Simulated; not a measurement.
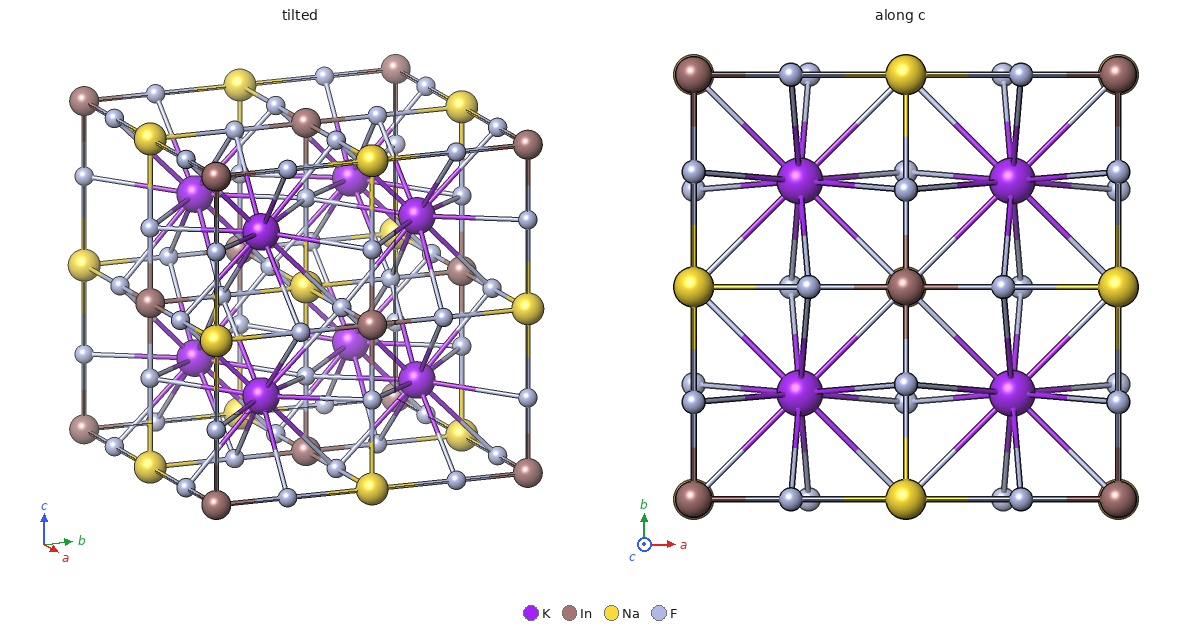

The structure above is drawn in ball-and-stick style and viewed slightly off an axis and along the c axis. The edges of the conventional unit cell are marked. Cell: a = 8.75 Å, b = 8.75 Å, c = 8.75 Å, α = 90.00°, β = 90.00°, γ = 90.00°.

Note that this is a generated cell, made by putting these elements into a known structure type (the compound may or may not exist in this form), and that it hasn't been relaxed. It was run through an electronic-structure code as a DFT input.

Question: Explain the picture.

Answer: The material is K2NaInF6. Its lattice is face-centred cubic, its space group Fm-3m (No. 225). The arrangement is known as double perovskite (elpasolite, K₂NaAlF₆ type). Atoms per cell: 40 (8 K, 4 Na, 4 In, 24 F). K bonds to twelve F in a cuboctahedral arrangement at about 3.1 Å. Each In atom has six F in an octahedral arrangement at about 2.0 Å around it. The coordination shell of Na holds six F in an octahedral arrangement at about 2.4 Å. Each F atom is coordinated by four K, one In and one Na in a distorted octahedral arrangement (about 3.1 Å to K, 2.0 Å to In, 2.4 Å to Na). With all bonds counted the structure is a three-dimensional framework. Leaving out the bonds to K and Na, what remains is separate InF6 groups.

Calculation details: DFT, PAW plane waves, PBEsol; a cutoff energy of 420 eV, k-points about 0.25 Å⁻¹ apart, Gaussian smearing of 0.073 eV, no spin polarisation.

Question: Classify it as metallic or gapped, with the value.

Answer: An insulator at this level, with a gap of 5.47 eV on the k-mesh.

Question: List the Bader charges.

Answer: K +0.90 e; Na +0.90 e; In +2.09 e; F -0.80 e.

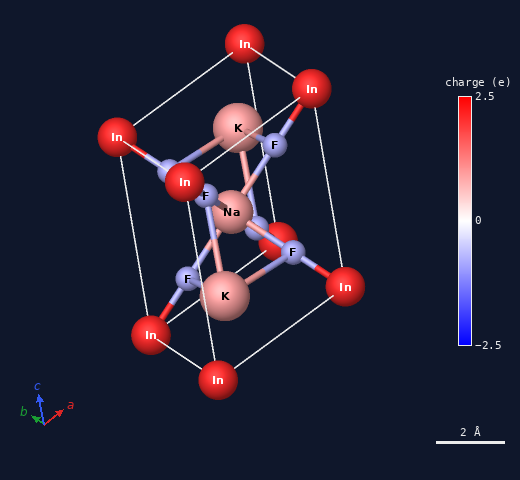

The atoms coloured by those charges. The run's cell of 10 atoms is drawn, so axes and origin can differ from the first picture.

Question: Do the forces and the stress vanish for this geometry?

Answer: No. The largest force is 1.63 eV/Å, on F. The pressure is 2.6 GPa, so the cell would expand.

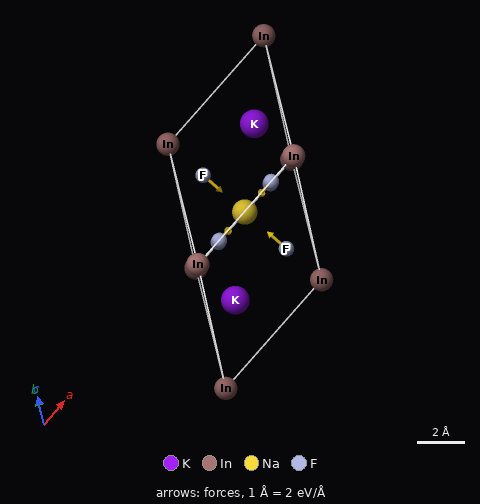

The forces as arrows. The run's cell of 10 atoms is drawn, so axes and origin can differ from the first picture.

The run behind this (10 atoms in its input) took 73 s of wall time on one thread (processor not recorded). The program was a development build.
